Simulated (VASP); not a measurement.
# Two runs on Ru

System: Ru (Im-3m, 1 atom in the cell).
Method of run 1: Kohn-Sham DFT of a periodic cell, r2SCAN, VASP PAW PBE potentials, recommended, no spin polarisation (VASP 6.6.1).

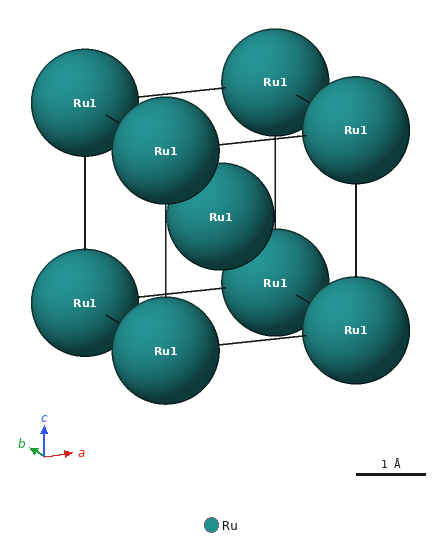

The structure as given in the input (spheres-only view of the cell 2 times as large as that of the calculation, set on its symmetry axes, seen slightly off an axis; atoms are numbered from 1 in the order of the input).

### INCAR, run 1
```
SYSTEM = Ru
PREC     = Accurate       ! precision mode
ENCUT    = 600            ! plane-wave cutoff, eV
EDIFF    = 1E-7           ! SCF threshold, eV
ISMEAR   = 0              ! smearing method
SIGMA    = 0.1            ! smearing width, eV
LREAL    = .False.        ! projectors in reciprocal space
LASPH    = .True.         ! aspherical terms in the spheres
NELM     = 100            ! most SCF steps
ALGO     = Normal         ! electronic algorithm
ISIF     = 3              ! what is computed and relaxed
LWAVE    = .False.        ! write WAVECAR
LCHARG   = .False.        ! write CHGCAR
METAGGA  = R2SCAN         ! meta-GGA
LMIXTAU  = .True.       
IBRION   = 2              ! ionic algorithm
NSW      = 90             ! ionic steps
EDIFFG   = -0.005         ! ionic threshold
```

### KPOINTS, run 1
```
regular mesh
0
Gamma
  20 20 20
  0 0 0
```

### POSCAR, run 1
```
Ru
1.0
   -1.5036946000      1.5036946000      1.5036946000
    1.5036946000     -1.5036946000      1.5036946000
    1.5036946000      1.5036946000     -1.5036946000
Ru
1
Direct
    0.0000000000      0.0000000000      0.0000000000
```

Command:
```bash
cat potpaw_PBE.64/Ru_pv/POTCAR > POTCAR
mpirun -np 1 vasp_std > vasp.out
```

Hardware: 1 thread of AMD EPYC (Zen 5), 64 GiB of memory available, shared host.

### OSZICAR and lines of OUTCAR (run 1)
```
N       E                     dE             d eps       ncg     rms          rms(c)
DAV:   1     0.971915935014E+02    0.97192E+02   -0.96896E+03  5640   0.155E+03
DAV:   2    -0.282235603888E+02   -0.12542E+03   -0.12037E+03  5769   0.386E+02
DAV:   3    -0.299568176975E+02   -0.17333E+01   -0.16838E+01  6532   0.489E+01
DAV:   4    -0.299643416112E+02   -0.75239E-02   -0.74086E-02  6423   0.329E+00
DAV:   5    -0.299643906084E+02   -0.48997E-04   -0.48982E-04  6433   0.243E-01    0.167E+01
DAV:   6    -0.242293872030E+02    0.57350E+01   -0.68001E+00  6196   0.343E+01    0.165E+00
DAV:   7    -0.247451554810E+02   -0.51577E+00   -0.58665E-01  5764   0.877E+00    0.279E+00
[...]
   3 F= -.24776158E+02 E0= -.24771449E+02  d E =-.111435E-01
       N       E                     dE             d eps       ncg     rms          rms(c)
DAV:   1    -0.247763634896E+02   -0.20566E-03   -0.38216E-03  5749   0.931E-01    0.110E-01
DAV:   2    -0.247761611965E+02    0.20229E-03   -0.50751E-04  5758   0.289E-01    0.179E-02
DAV:   3    -0.247761657007E+02   -0.45041E-05   -0.17878E-05  6094   0.564E-02    0.832E-03
DAV:   4    -0.247761658357E+02   -0.13498E-06   -0.10332E-05  5944   0.347E-02    0.900E-03
DAV:   5    -0.247761715367E+02   -0.57010E-05   -0.21173E-06  5839   0.183E-02    0.228E-03
DAV:   6    -0.247761714165E+02    0.12023E-06   -0.25439E-07  5960   0.581E-03    0.498E-04
DAV:   7    -0.247761713393E+02    0.77140E-07   -0.20478E-07  5195   0.633E-03
   4 F= -.24776171E+02 E0= -.24771469E+02  d E =-.111570E-01
[... from OUTCAR:]
  free energy    TOTEN  =       -24.77617134 eV
  energy without entropy =      -24.76676618  energy(sigma->0) =      -24.77146876
 E-fermi :  12.3550     XC(G=0): -15.1768     alpha+bet :-19.4228
  free  energy   TOTEN  =       -24.7761713393 eV
  energy  without entropy=      -24.7667661800  energy(sigma->0) =      -24.77146876
```

For run 2 the input was changed thus:
```diff
+LUSE_VDW = .True.       
+IVDW_NL  = 2            
+BPARAM   = 11.95        
+CPARAM   = 0.0093
```

How does run 2 compare with run 1?

The total energies belong to different models, so their difference says nothing on which is more stable or more accurate. The volume per atom goes from 13.99 to 13.90 Å³. The SCF takes 47 iterations over all geometry steps against 50.

### OSZICAR and lines of OUTCAR (run 2)
```
N       E                     dE             d eps       ncg     rms          rms(c)
DAV:   1     0.973901670392E+02    0.97390E+02   -0.96857E+03  5640   0.155E+03
DAV:   2    -0.280170562314E+02   -0.12541E+03   -0.12037E+03  5766   0.386E+02
DAV:   3    -0.297512532941E+02   -0.17342E+01   -0.16844E+01  6544   0.489E+01
DAV:   4    -0.297588670459E+02   -0.76138E-02   -0.74964E-02  6411   0.330E+00
DAV:   5    -0.297589166903E+02   -0.49644E-04   -0.49627E-04  6439   0.243E-01    0.169E+01
DAV:   6    -0.239841919562E+02    0.57747E+01   -0.69422E+00  6193   0.346E+01    0.160E+00
DAV:   7    -0.245054925999E+02   -0.52130E+00   -0.58790E-01  5767   0.876E+00    0.278E+00
[...]
DAV:  13    -0.245311810234E+02    0.68462E-07   -0.12713E-09  2927   0.484E-04
   3 F= -.24531181E+02 E0= -.24526520E+02  d E =-.658465E-02
       N       E                     dE             d eps       ncg     rms          rms(c)
DAV:   1    -0.245312522161E+02   -0.71124E-04   -0.13291E-03  5776   0.550E-01    0.656E-02
DAV:   2    -0.245311821991E+02    0.70017E-04   -0.17496E-04  5782   0.170E-01    0.106E-02
DAV:   3    -0.245311838215E+02   -0.16225E-05   -0.63330E-06  6094   0.336E-02    0.489E-03
DAV:   4    -0.245311841755E+02   -0.35398E-06   -0.35988E-06  5953   0.206E-02    0.539E-03
DAV:   5    -0.245311861785E+02   -0.20030E-05   -0.72924E-07  5848   0.108E-02    0.136E-03
DAV:   6    -0.245311861378E+02    0.40680E-07   -0.85053E-08  3341   0.338E-03
   4 F= -.24531186E+02 E0= -.24526529E+02  d E =-.658976E-02
[... from OUTCAR:]
  free energy    TOTEN  =       -24.53118614 eV
  energy without entropy =      -24.52187102  energy(sigma->0) =      -24.52652858
 E-fermi :  12.4704     XC(G=0): -15.2504     alpha+bet :-19.5546
  free  energy   TOTEN  =       -24.5311861378 eV
  energy  without entropy=      -24.5218710203  energy(sigma->0) =      -24.52652858
```

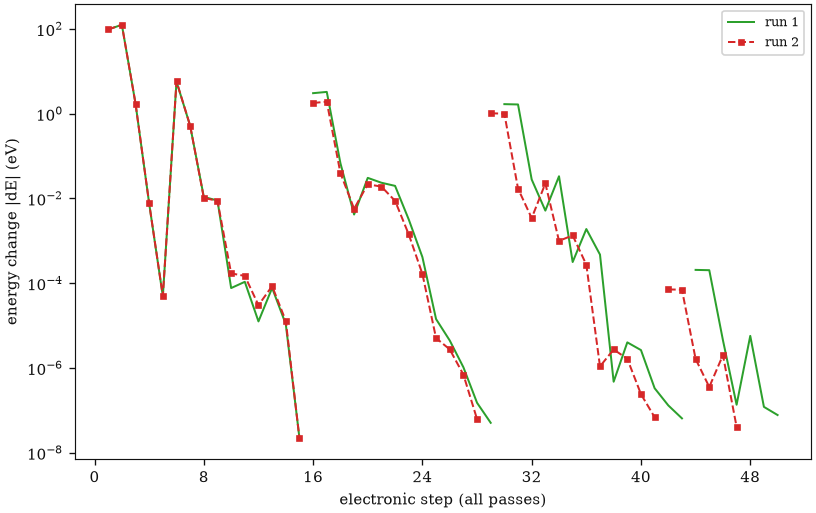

Convergence of the two runs: energy change |dE| against the electronic step. A break in a curve parts two SCF passes. Run 1 takes 50 steps in all, and run 2 takes 47.

### The two runs side by side

| quantity | run 1 | run 2 |
| --- | --- | --- |
| outcome | converged | converged |
| free energy per atom (eV) | −24.7762 | −24.5312 |
| energy per atom, smearing taken to zero (eV) | −24.7715 | −24.5265 |
| gap on the mesh (eV) | 0.00 | 0.00 |
| pressure (GPa) | −0.01 | 0.00 |
| volume per atom (Å³) | 13.99 | 13.90 |
| largest force (eV/Å) | 0.000 | 0.000 |
| SCF iterations | 50 | 47 |
| irreducible k-points | 256 | 256 |

Run times: of two timed runs behind this, the shorter took 6.6 min of wall time and the longer 6.7 min, on one MPI rank of AMD EPYC 9R45 (Zen 5). Of these: r2SCAN cell relaxation, 6.6 min. The machines were shared with other jobs.
